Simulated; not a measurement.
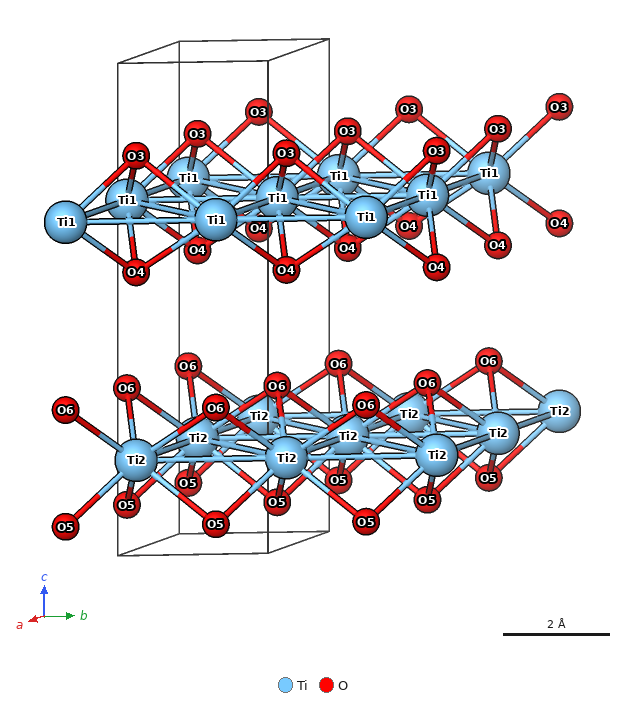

The input geometry (ball-and-stick view of the cell of the calculation, repeated 3 × 3 × 1, seen slightly off an axis; atoms are numbered from 1 in the order of the input). An atom can appear more than once, as a periodic image.

## TiO$_{2}$: geometry relaxation

- system: TiO$_{2}$ (P6₃/mmc, 6 atoms in the cell)
- method: DFT PBE+D3(BJ), scalar-relativistic, plane waves, PAW, no spin polarisation

The structure was made by a generator, so it may or may not be a known phase. Figures and captions count atoms from 1; the log counts them from 0 in places.

The input
```yaml
crystal:
  lattice:
    - [2.8711976731, 0.0, 0.0]
    - [-1.4355988365, 2.4865301242, 0.0]
    - [0.0, 0.0, 9.4779747849]
  atoms:
    - { symbol: Ti, position: [0.6666666667, 0.3333333333, 0.75] }
    - { symbol: Ti, position: [0.3333333333, 0.6666666667, 0.25] }
    - { symbol: O, position: [0.3333333333, 0.6666666667, 0.8684434973] }
    - { symbol: O, position: [0.3333333333, 0.6666666667, 0.6315565027] }
    - { symbol: O, position: [0.6666666667, 0.3333333333, 0.1315565027] }
    - { symbol: O, position: [0.6666666667, 0.3333333333, 0.3684434973] }
basis:
  ecutwfc: 420
kpoints:
  mp_grid: { grid: [12, 12, 4] }
hamiltonian:
  xc: pbe
  dispersion: d3bj
scf:
  occupations: { method: gaussian, width: 0.02 }
output:
  forces: true
  stress: true
  eigenvalues: true
  write_density: true
  write_potential: true
  elf: true
  volumetric_format: npy
relax:
  adjacent_minimum: "off"
  f_tol: 0.01
  max_steps: 80
  cell: { stress_tol: 0.05 }
```

Run on 1 thread of Intel Xeon @ 2.50GHz (Skylake/Cascade Lake), 189 GiB of memory available, shared host.

Launched with:
```bash
dft run input.yaml --threads 1 --pin off --max-ram 2560MiB --backend cpu --events-out ev --progress --plain --runs-dir out
```

The program's output
```
Engine: dft, x86_64-unknown-linux-gnu
Pseudopotentials: kind: paw
Pseudopotential: Ti, paw, valence charge 12, recommended cutoff 420 eV (normal), Ti.paw
Pseudopotential: O, paw, valence charge 6, recommended cutoff 420 eV (normal), O.paw
Functional definition: PBE
  parameter kappa = 0.804
  parameter beta = 0.06672455060314922
  exchange = pbe_x(kappa = kappa, mu = beta*pi^2/3)
  correlation = pbe_c(beta = beta)
Crystal: 6 atoms, lattice volume = 67.666 Å³
Basis set: ecut = 420 eV, 1315 PW (Γ), exchange–correlation on 40×40×128 points (8 copies of the dense FFT grid, shifted against one another)
Bands: 30, of which v1, the nominal top of the filled ones, is band 24 counted from 1 (23 counted from 0)
Symmetry: 24 space group operations
Space group: P63/mmc (ITA 194), of the structure as read, at distance tolerance 4.1e-5 Å
k-points: 57 of 576
Non-local potential: Ti, projectors of the file, l = 0: 3, l = 1: 2, l = 2: 3, l = 3: 1
Non-local potential: O, projectors of the file, l = 0: 2, l = 1: 2, l = 2: 1
PAW form: soft (Blöchl's): semilocal exchange-correlation on the pseudo side does not see the compensation charge
PAW one-centre angular grid: Ti, 590 points (default); XC on 64 Gauss nodes
PAW one-centre angular grid: O, 110 points (default); XC on 64 Gauss nodes
Initial density: superposition of atomic densities (neutral atoms: chi_scale 0, normalization atom), corrected by the library's trained network
Initial wavefunctions: pseudopotential atomic-orbital guess
Functional: x = pbe(κ = 0.804, μ = 0.2195149727645171), c = pbe(β = 0.06672455060314922)
SCF iter   1: F=—  HF=-7275.180019 eV  |F-HF|=—  |Δ(HF+E_count)|=         —  Δρ=1.58e-2  dr2=9.67e-2  ethr=1.77e-3  ⟨swp⟩=6.0  Hψ=7431  notcnv=0
preconditioner: auto → none  [insulator: Δε(μ)=0.715 eV  Ē_g=9.485 eV  σ=0.020 eV  W_gap=1.00  n_scr=12 (ndim 8)  ℏωp=25.5 eV  f_vac=0.090  D(μ)=0.00/eV (n_scr^D=0)  ε∞_Penn≈8.2]
SCF iter   2: F=—  HF=-7275.203482 eV  |F-HF|=—  |Δ(HF+E_count)|=   2.35e-2  Δρ=1.93e-2  dr2=2.73e-1  ethr=2.02e-4  ⟨swp⟩=2.8  Hψ=3164  notcnv=0  defer=107  recentre
SCF iter   3: F=—  HF=-7275.171203 eV  |F-HF|=—  |Δ(HF+E_count)|=   3.23e-2  Δρ=9.84e-3  dr2=4.10e-2  ethr=2.02e-4  ⟨swp⟩=2.3  Hψ=2629  notcnv=0  defer=107
SCF iter   4: F=—  HF=-7275.166148 eV  |F-HF|=—  |Δ(HF+E_count)|=   5.05e-3  Δρ=2.15e-3  dr2=8.10e-4  ethr=8.55e-5  ⟨swp⟩=2.1  Hψ=2487  notcnv=0  defer=107
SCF iter   5: F=—  HF=-7275.166444 eV  |F-HF|=—  |Δ(HF+E_count)|=   2.95e-4  Δρ=3.08e-4  dr2=3.59e-5  ethr=1.69e-6  ⟨swp⟩=2.1  Hψ=2565  notcnv=0  defer=107
SCF iter   6: F=—  HF=-7275.166490 eV  |F-HF|=—  |Δ(HF+E_count)|=   4.66e-5  Δρ=3.93e-5  dr2=4.72e-7  ethr=7.49e-8  ⟨swp⟩=2.0  Hψ=2348  notcnv=0  defer=107
SCF iter   7: F=-7275.166491 eV  HF=-7275.166491 eV  |F-HF|=1.02e-8  |Δ(HF+E_count)|=   3.76e-7  Δρ=9.25e-6  dr2=2.15e-8  ethr=2.08e-10  ⟨swp⟩=13.2  Hψ=12671  notcnv=0
SCF 1 converged in 7 iterations: F = -7275.166491 eV  dr2 = 2.15e-8
  greatest PAW one-centre occupation: 0.999 electrons in one spin orbital (limit 2), on the Ti atom at site 1 (counted from 0), in its partial waves of l = 0
relax step   1: F+E_penalty+E_count = -7275.16649081 eV  Δ(F+E_penalty+E_count) = +0.000e0 eV  max|allowed force component| = 6.567e-3 eV/Å  Δτ_max = 0.0000 Å  P = -0.015 GPa  Ω = 67.666 Å³  (7 SCF iters, dr2 threshold 1.00e-7 eV, accepted)
Initial density: handed on by an earlier stage of this run
Initial wavefunctions: pseudopotential atomic-orbital guess (no wavefunctions were taken with the density)
iter 1 solved again at ethr=3.32e-8 eV; its pass at ethr=3.10e-3 eV (dr2=1.60e-5 eV) is discarded
SCF iter   1: F=—  HF=-7275.166448 eV  |F-HF|=—  |Δ(HF+E_count)|=         —  Δρ=8.86e-6  dr2=1.83e-8  ethr=3.32e-8  ⟨swp⟩=3.9  Hψ=12363  notcnv=0
preconditioner: auto → none  [insulator: Δε(μ)=0.553 eV  Ē_g=9.411 eV  σ=0.020 eV  W_gap=1.00  n_scr=12 (ndim 8)  ℏωp=25.5 eV  f_vac=0.081  D(μ)=0.00/eV (n_scr^D=0)  ε∞_Penn≈8.4]
SCF iter   2: F=—  HF=-7275.166491 eV  |F-HF|=—  |Δ(HF+E_count)|=   4.30e-5  Δρ=4.75e-6  dr2=8.75e-9  ethr=3.82e-11  ⟨swp⟩=2.9  Hψ=3558  notcnv=0
SCF iter   3: F=—  HF=-7275.166491 eV  |F-HF|=—  |Δ(HF+E_count)|=   9.86e-9  Δρ=6.89e-6  dr2=3.60e-8  ethr=1.82e-11  ⟨swp⟩=2.0  Hψ=2622  notcnv=0  recentre
SCF iter   4: F=—  HF=-7275.166491 eV  |F-HF|=—  |Δ(HF+E_count)|=   4.29e-9  Δρ=1.58e-6  dr2=2.28e-9  ethr=1.82e-11  ⟨swp⟩=2.0  Hψ=2622  notcnv=0
SCF iter   5: F=-7275.166491 eV  HF=-7275.166491 eV  |F-HF|=3.64e-12  |Δ(HF+E_count)|=  3.76e-10  Δρ=2.78e-7  dr2=2.52e-11  ethr=1.00e-12  ⟨swp⟩=5.7  Hψ=9006  notcnv=0
SCF 2 converged in 5 iterations: F = -7275.166491 eV  dr2 = 2.52e-11
relax step   2: F+E_penalty+E_count = -7275.16649081 eV  Δ(F+E_penalty+E_count) = -3.063e-9 eV  max|allowed force component| = 6.552e-3 eV/Å  Δτ_max = 0.0000 Å  P = -0.015 GPa  Ω = 67.666 Å³  stress off target by 4.08e-2 GPa  SCF on the basis re-selected at this cell (its energy is not comparable with the rows above)  (5 SCF iters)
```

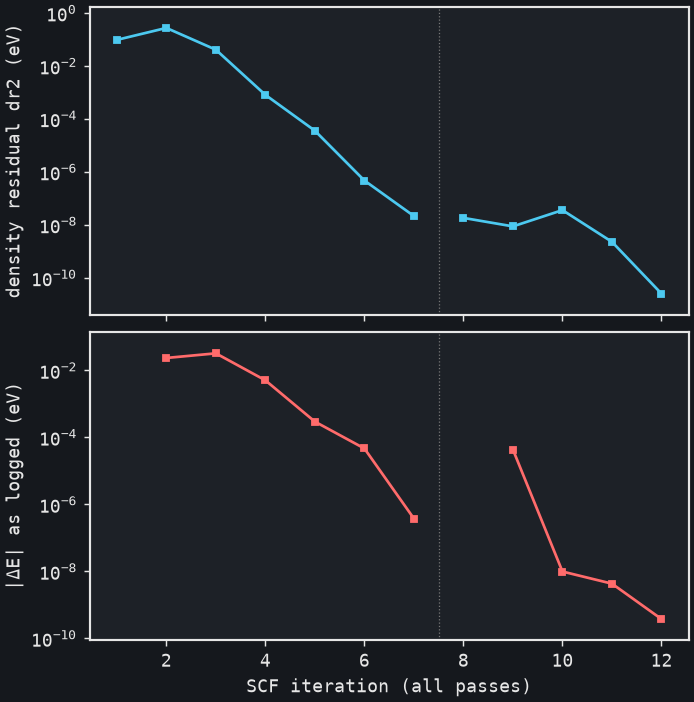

Convergence of the self-consistent field: density residual dr2 and size of the energy change against the SCF iteration. The dotted lines part the SCF passes of the relaxation: geometry steps, rejected trials and re-solves on a re-selected basis. The passes take 7 and 5 iterations.

```
basis re-selected at this cell: Δ(F+E_penalty+E_count) = -3.063e-9 eV, ΔP = -0.000 GPa vs the last step (what re-selecting the basis moved, of the pressure what is left beyond the Pulay correction that the steps carried, after the strain that the cell walked since its last selection, with what the two solves' SCF thresholds leave and, on support functions, any second-order correction that the steps lacked; it is no measure of the basis error at this ecutwfc). This SCF's stress stands 4.08e-2 GPa from its target on what of the cell is left free (relax.cell.stress_tol is 5.00e-2 GPa) and its largest allowed force component is 6.55e-3 eV/Å (relax.f_tol is 1.00e-2 eV/Å): within both
SCF converged after 5 iterations
Free energy (F): -7275.166491 eV
Harris-Foulkes:  -7275.166491 eV  (|F-HF|=3.64e-12)
Internal energy: -7275.166491 eV  (E = F + TS)
E sigma→0 (E₀):  -7275.166491 eV
Fermi energy:    8.509481 eV
--- Per-component energies (eV) ---
  E_band       = -453.470911
  E_kinetic    = 1245.939139
  E_local      = -3764.903321  (includes V_loc(G=0)·N_el)
  E_nonlocal   = 199.719890
  E_hartree    = 1483.091556
  E_xc         = -492.244171
  E_vxc        = -623.338581  (∫ρ·V_xc dr)
  E_paw        = -2722.403415  (= ΣΔE_a)
  E_vpaw       = -477.081251  (= ΣTr[D̂ρ^β])
  E_aug_tail   = 0.010037  (compensation charges beyond the density's cutoff)
  E_ewald      = -3223.039257
  E_disp       = -1.336949  (pairwise vdW)
  E_smearing   = -0.000000  (= −TS)
  E_closure    = 0.000000  (closes the sum)
  Σ components = -7275.166491   (vs F -7275.166491, Δ=0.00e0)
--- Forces (eV/Å), atoms counted from 1 ---
  atom   1  Ti     0.00000000     0.00000000     0.00000000
  atom   2  Ti    -0.00000000    -0.00000000     0.00000000
  atom   3  O     -0.00000000     0.00000000     0.00655199
  atom   4  O     -0.00000000     0.00000000    -0.00655199
  atom   5  O      0.00000000    -0.00000000    -0.00655199
  atom   6  O      0.00000000    -0.00000000     0.00655199
  max |Σ_I F_I| component: 1.85e-17 eV/Å
--- Stress (GPa, compression-positive) ---
       -0.040817      -0.000000       0.000000
       -0.000000      -0.040817       0.000000
        0.000000       0.000000       0.035865
  P = ⅓ Tr σ = -0.0153 GPa (-0.153 kbar)
--- Band table (eV; the first three rows and the last of 57) ---
  k-point 0: bands = ["-49.1180", "-49.1179", "-25.3267", "-25.3242", "-25.0925", "-25.0925", "-25.0924", "-25.0924", "-10.5380", "-10.3316", "-8.7430", "-8.4320", "2.5064", "3.6034", "4.6056", "4.6056", "4.6398", "4.6398", "5.9258", "5.9258", "6.0037", "6.0037", "6.4987", "8.2334", "10.6449", "10.8695", "11.8168", "11.8168", "11.8256", "11.8256"]
  k-point 1: bands = ["-49.1180", "-49.1179", "-25.3263", "-25.3245", "-25.0925", "-25.0925", "-25.0924", "-25.0924", "-10.5114", "-10.3662", "-8.6935", "-8.4744", "2.6316", "3.3877", "4.6103", "4.6103", "4.6345", "4.6345", "5.9372", "5.9372", "5.9921", "5.9921", "6.7894", "7.9892", "10.7003", "10.8518", "11.8172", "11.8172", "11.8320", "11.8320"]
  k-point 2: bands = ["-49.1179", "-49.1179", "-25.3254", "-25.3254", "-25.0924", "-25.0924", "-25.0924", "-25.0924", "-10.4426", "-10.4426", "-8.5804", "-8.5804", "2.9699", "2.9699", "4.6222", "4.6222", "4.6222", "4.6222", "5.9648", "5.9648", "5.9648", "5.9648", "7.4089", "7.4089", "10.7937", "10.7937", "11.8239", "11.8239", "11.8239", "11.8239"]
  k-point 56: bands = ["-48.9954", "-48.9954", "-25.6888", "-25.6888", "-25.5114", "-25.5114", "-25.1148", "-25.1148", "-9.1969", "-9.1969", "-8.7202", "-8.7202", "3.0515", "3.0515", "4.3704", "4.3704", "4.4072", "4.4072", "4.4190", "4.4190", "5.8984", "5.8984", "7.1284", "7.1284", "8.9409", "8.9409", "10.5779", "10.5779", "12.5381", "12.5381"]
--- Relaxed structure (1 steps of the walk, 1 accepted, 1 SCFs on fresh bases) ---
  F+E_penalty+E_count = -7275.16649081 eV   max|allowed force component| = 6.552e-3 eV/Å   (the final SCF, on the basis selected at the relaxed cell)
  cell:  # Å, volume = 67.6663 Å³
    - [2.8711976731049837, -2.886750280905933e-11, 0.0]
    - [-1.4355988365274919, 2.486530124210118, 0.0]
    - [0.0, 0.0, 9.4779747849]
  atoms:
    - { symbol: Ti, position: [0.6666666666666666, 0.3333333333333333, 0.75] }
    - { symbol: Ti, position: [0.33333333333333326, 0.6666666666666666, 0.24999999999999997] }
    - { symbol: O, position: [0.33333333333333326, 0.6666666666666666, 0.8684434972999999] }
    - { symbol: O, position: [0.33333333333333326, 0.6666666666666666, 0.6315565027] }
    - { symbol: O, position: [0.6666666666666666, 0.3333333333333333, 0.1315565027] }
    - { symbol: O, position: [0.6666666666666666, 0.3333333333333333, 0.3684434972999999] }
```

Trajectory as extended XYZ (Å, eV, eV/Å), 2 frames, from step=1 to step=2
```
6
Lattice="2.8712 0.0000 0.0000 -1.4356 2.4865 0.0000 0.0000 0.0000 9.4780" Properties=species:S:1:pos:R:3:forces:R:3 step=1 energy=-7275.16649 pressure_GPa=-0.02
Ti    1.4356    0.8288    7.1085    0.0000   0.0000   0.0000
Ti    0.0000    1.6577    2.3695    0.0000   0.0000   0.0000
O     0.0000    1.6577    8.2311    0.0000   0.0000   0.0066
O     0.0000    1.6577    5.9859    0.0000   0.0000  -0.0066
O     1.4356    0.8288    1.2469    0.0000   0.0000  -0.0066
O     1.4356    0.8288    3.4921    0.0000   0.0000   0.0066
6
Lattice="2.8712 0.0000 0.0000 -1.4356 2.4865 0.0000 0.0000 0.0000 9.4780" Properties=species:S:1:pos:R:3:forces:R:3 step=2 energy=-7275.16649 pressure_GPa=-0.02
Ti    1.4356    0.8288    7.1085    0.0000   0.0000   0.0000
Ti    0.0000    1.6577    2.3695    0.0000   0.0000   0.0000
O     0.0000    1.6577    8.2311    0.0000   0.0000   0.0066
O     0.0000    1.6577    5.9859    0.0000   0.0000  -0.0066
O     1.4356    0.8288    1.2469    0.0000   0.0000  -0.0066
O     1.4356    0.8288    3.4921    0.0000   0.0000   0.0066
```

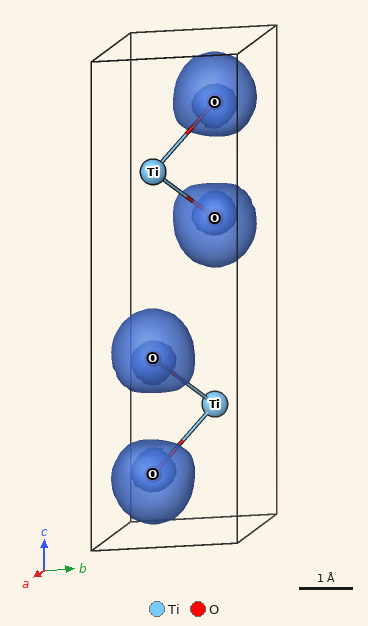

Isosurface of the ELF at 0.75 (blue), seen slightly off an axis. Core shells and regions of very low density are left out. Sticks mark near contacts. The outline is the cell set on symmetry axes. Along the contacts the grid gives the following. Ti–O (2.00 Å): the ELF is about 0.25 at the midpoint. Ti–Ti (2.87 Å): the ELF is about 0.15 at the midpoint. In a PAW calculation such maps are meaningful between the atoms, not at the nuclei.

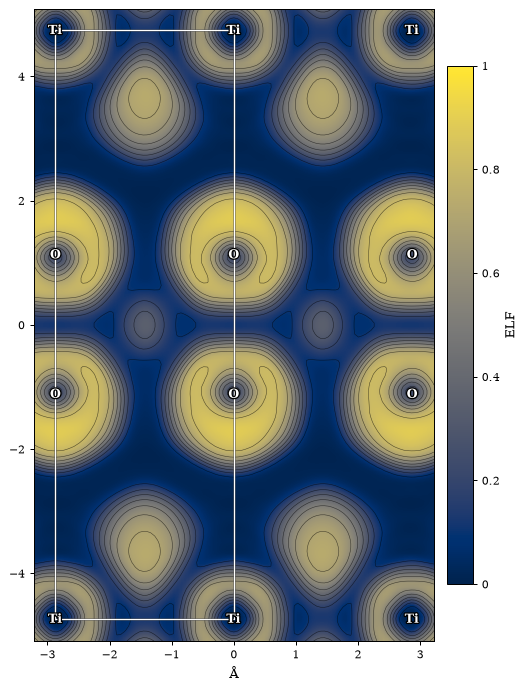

Electron localisation function on the (010) plane of the conventional cell. Ti–Ti (2.87 Å): the ELF is about 0.15 at the midpoint. The strong features right at Ti lie inside the PAW spheres (semicore, d or f shells) and say nothing about bonding.

Results in brief

| quantity | value |
| --- | --- |
| outcome | converged |
| space group (tolerance 0.01 Å) | P6₃/mmc (194) |
| electrons treated | 48 |
| free energy | −7275.1665 eV |
| Fermi energy | 8.509 eV |
| gap on the k-point mesh | 0.55 eV |
| pressure | −0.02 GPa |
| final volume | 67.67 Å³ |
| largest force (length of the vector) at the end | 0.007 eV/Å |
| final cell | a = 2.871 Å, b = 2.871 Å, c = 9.478 Å, α = 90.00°, β = 90.00°, γ = 120.00° |
| wall time | 30 s |
| peak memory | 0.42 GiB |
